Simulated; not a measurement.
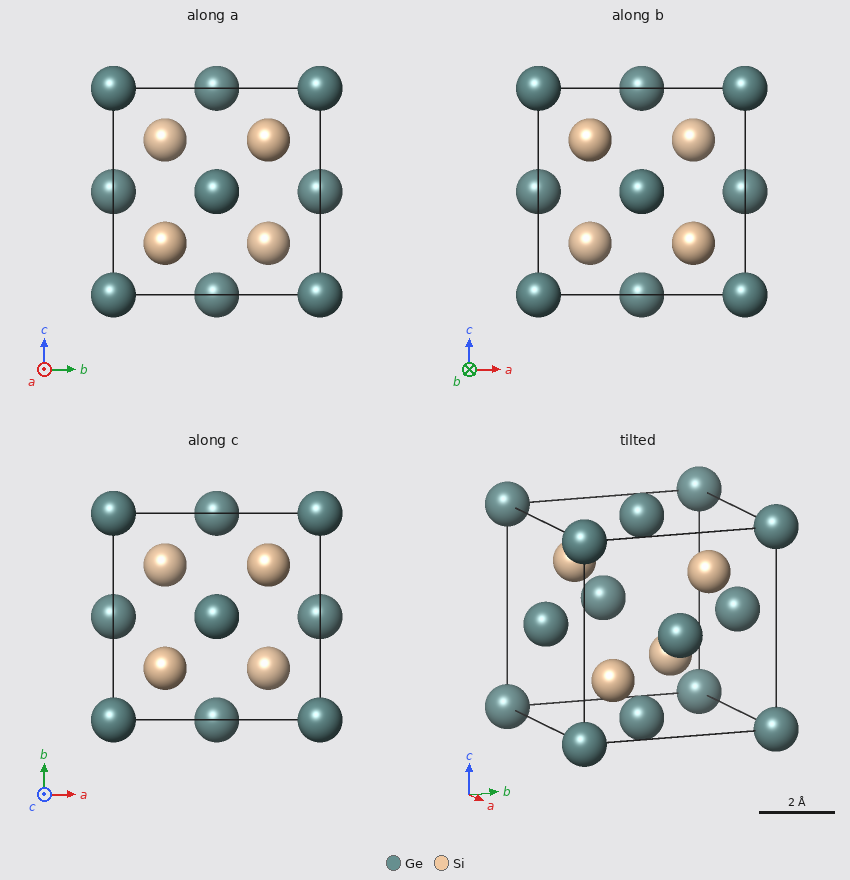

Drawn in the spheres-only manner and seen along the a axis, along the b axis, along the c axis and slightly off an axis. Lines trace the edges of the conventional unit cell.

Lattice parameters: a = 5.545 Å, b = 5.545 Å, c = 5.545 Å, α = 90.00°, β = 90.00°, γ = 90.00°.

Set out the cell and atoms as a table of Wyckoff sites.

Answer. Space group F-43m (No. 216).
| atom | site | x | y | z |
| --- | --- | --- | --- | --- |
| Ge | 4a | 0.0000 | 0.0000 | 0.0000 |
| Si | 4d | 0.2500 | 0.2500 | 0.7500 |

Starting structure: a structure type filled with these elements by a generator (whether the compound takes this form wasn't checked). Earlier steps of the study may have refined or changed the cell and positions. The program was used for an electronic-structure calculation on it.

The PBEsol single point behind this (2 atoms in its input) took 0.59 s (wall time) on 4 threads (processor not recorded). The program was a development build.
